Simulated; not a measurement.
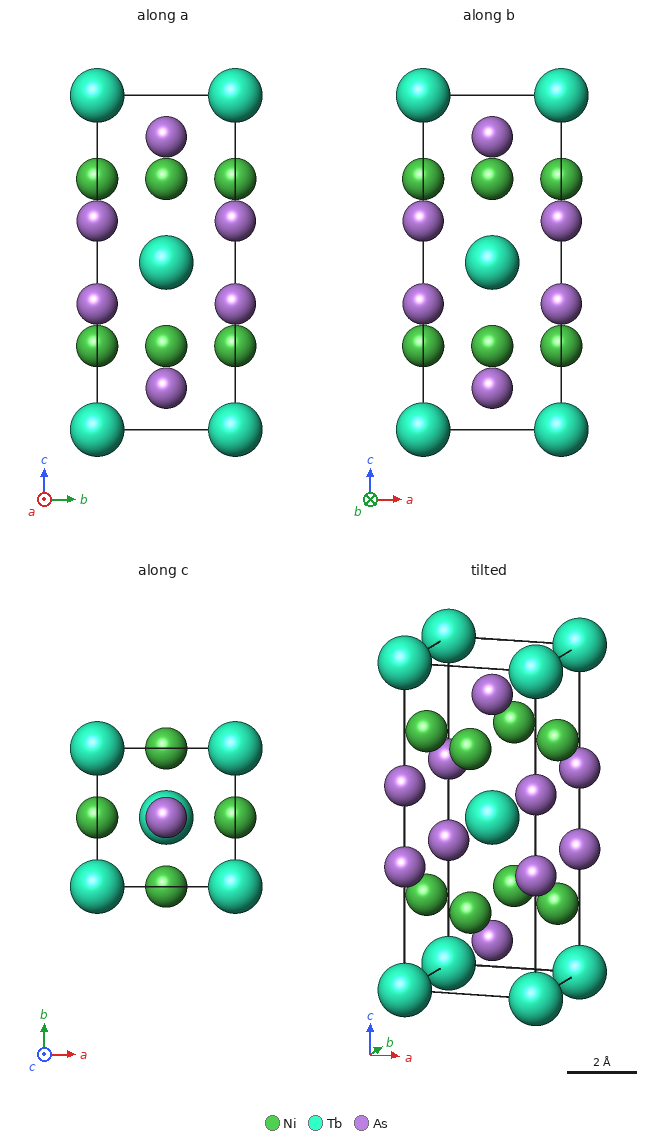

Crystal structure, spheres-only style, seen along the a axis, along the b axis, along the c axis and slightly off an axis. The edges of the conventional unit cell are marked.

Lattice parameters: a = 4.0103 Å, b = 4.0103 Å, c = 9.7021 Å, α = 90.000°, β = 90.000°, γ = 90.000°.

Q: From the views, write a CIF with its space group and independent sites, with free fractional coordinates to two decimals.

A:
```cif
data_structure
_symmetry_space_group_name_H-M 'I 4/m m m'
_symmetry_Int_Tables_number 139
_cell_length_a 4.0103
_cell_length_b 4.0103
_cell_length_c 9.7021
_cell_angle_alpha 90.000
_cell_angle_beta 90.000
_cell_angle_gamma 90.000
_cell_volume 156.03
loop_
_atom_site_label
_atom_site_type_symbol
_atom_site_symmetry_multiplicity
_atom_site_Wyckoff_symbol
_atom_site_fract_x
_atom_site_fract_y
_atom_site_fract_z
_atom_site_occupancy
Ni1 Ni 4 d 0.00 0.50 0.25 1
Tb1 Tb 2 a 0.00 0.00 0.00 1
As1 As 4 e 0.00 0.00 0.38 1
```

Shown is a generated cell, made by putting these elements into a known structure type (the compound may or may not exist in this form), as it stood before any relaxation. The program was used for an electronic-structure calculation on it.

At this level of theory the cell isn't at rest (compressed, at 6 GPa and force components up to 0.9 eV/Å), so its distances can differ from those at equilibrium, the more so the softer the solid.

Timing: the run behind this (5 atoms in its input) took 3 min on one thread of Intel Xeon Platinum 8488C (Sapphire Rapids). Launch command: `dft run input.yaml --threads 1 --pin off --max-ram 2560MiB --backend cpu --events-out ev --progress --plain --runs-dir out`. The host was shared, so the time is rough. The program was a development build.
